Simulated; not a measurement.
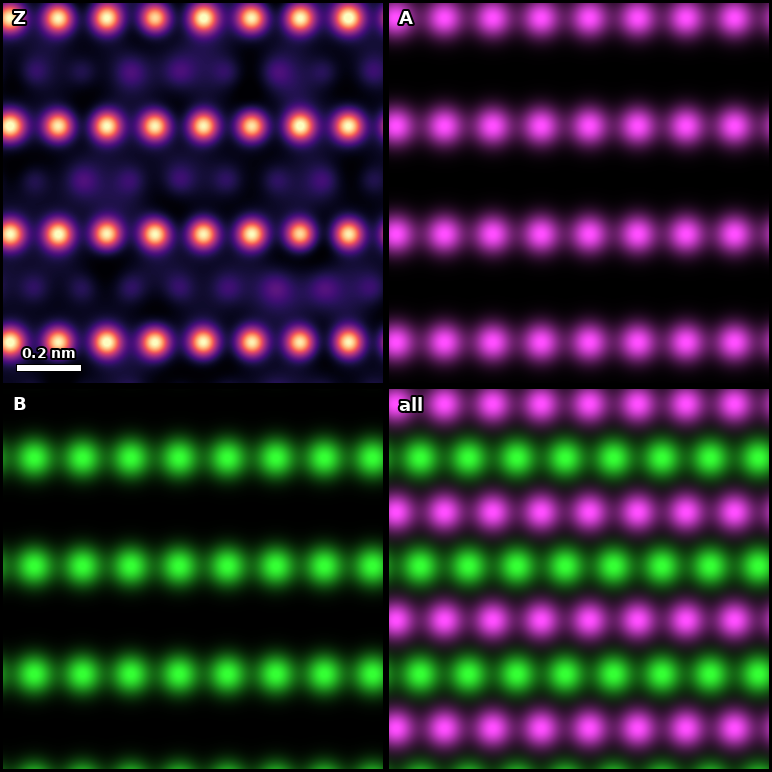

InP (Pm-3m, No. 221) along [210]. Panel Z: Simulated incoherent Z contrast: every atom adds Z^1.7 spread by a probe of 0.77 Å full width; channelling and multiple scattering are left out. The speckle of an amorphous layer was added. The other panels are simulated element maps (the number of atoms of one element along the beam, blurred by 1.0 Å; each on its own scale, no channelling); the last overlays them. Model: the geometry given to an electronic-structure calculation, possibly off equilibrium; the starting structure was generated, so it need not be a known form of this composition.

```yaml
crystal:
  lattice:
    - [3.41340, 0.00000, 0.00000]
    - [0.00000, 3.41340, 0.00000]
    - [0.00000, 0.00000, 3.41340]
  atoms:
    - { symbol: In, position: [0.00000, 0.00000, 0.00000] }
    - { symbol: P, position: [0.50000, 0.50000, 0.50000] }
```

Which element does each lettered map show?

A: In, B: P. The projected cell (1.53 × 3.41 Å, 90°) holds 2 columns: 1 of In and 1 of P. No column is shared by two of the mapped elements.

Timing: the PBE single point behind this (2 atoms in its input) needed 2.3 s (wall time) on 4 threads (processor not recorded). Launch command: `dft run input.yaml --threads 4 --pin off --max-ram 3686MiB --backend cpu --events-out ev --progress --plain --runs-dir out`. The program was a development build.
